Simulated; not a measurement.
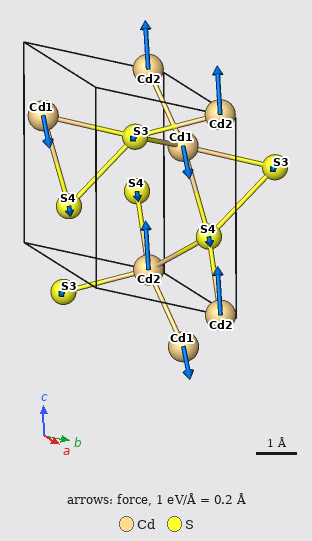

Starting geometry of solid CdS (a generated structure, set up in P1) (coarse preliminary run) with the computed forces as blue arrows. The picture is a ball-and-stick view of the cell of the calculation, seen slightly off an axis.

Computed with DFT PBE, scalar-relativistic, plane waves, PAW.

The input:
```yaml
crystal:
  lattice:
    - [4.14064415, 0.0, 0.0]
    - [-0.54217053, 4.43740347, 0.0]
    - [-0.01865599, -1.83207708, 4.94680299]
  atoms:
    - { symbol: Cd, position: [0.68797803, 0.78375697, 0.755404] }
    - { symbol: Cd, position: [0.31492299, 0.72662002, 0.045867] }
    - { symbol: S, position: [0.94644099, 0.307403, 0.78863603] }
    - { symbol: S, position: [0.83631098, 0.89046299, 0.354146] }
basis:
  ecutwfc: 420
kpoints:
  mp_grid: { grid: [4, 4, 4] }
hamiltonian:
  xc: pbe
scf:
  occupations: { method: gaussian, width: 0.1 }
  lower_state_search: "off"
output:
  forces: true
  stress: true
  eigenvalues: true
relax:
  adjacent_minimum: "off"
  f_tol: 0.04
  max_steps: 70
  cell: { stress_tol: 0.4 }
```

Command:
```bash
dft run input.yaml --threads 1 --pin off --max-ram 2560MiB --backend cpu --events-out ev --progress --plain --runs-dir out
```

Q: Is this structure relaxed? If not, where do the atoms go?

A: It isn't relaxed: the largest force vector, on Cd2, is 6.35 eV/Å. The final displacements follow the starting forces only in part (cosine between the two patterns 0.71). Cd2 moves most relative to the cell: 1.25 Å roughly along [−2 −2 1]. Largest moves by element: Cd 1.25 Å, S 0.80 Å. Cell: a 4.141 → 4.207 Å (+1.6 %), b 4.470 → 4.200 Å (−6.0 %), c 5.275 → 6.795 Å (+28.8 %), α 110.1° → 90.5°, β 90.2° → 89.7°, γ 97.0° → 119.9°. Volume +14.5 %. Near-neighbour distances that change, for instance: Cd2–S4 4.791 → 2.567 Å, Cd1–Cd2 2.234 → 4.181 Å, S3–S4 2.404 → 4.164 Å, Cd1–S3 3.559 → 2.567 Å. New near contacts form: Cd1–S3 (3.56 → 2.57 Å), Cd2–S4 (4.79 → 2.57 Å). Near contacts open: Cd1–Cd2 (2.23 → 4.18 Å). Bond angles that change, for instance: S3–Cd1–S4 60.2° → 108.5°, S3–Cd2–S4 145.4° → 108.7°, Cd1–S3–Cd2 142.8° → 108.3°. The space group, which depends on the tolerance, stays P1 (No. 1). After 17 accepted moves (19 points after the start) the energy has fallen by 1241 meV per atom. The largest force component goes from 5.6 to 0.0053 eV/Å. The pressure goes from 22.14 to 0.08 GPa. At 2 points the geometry stayed and the basis and grid were re-selected for the new cell (energy shift of 36.9 meV per atom at most each time). Cost: 3.5 min on 1 thread of Arm Neoverse V1, with other jobs on the host, peak memory 0.38 GiB.
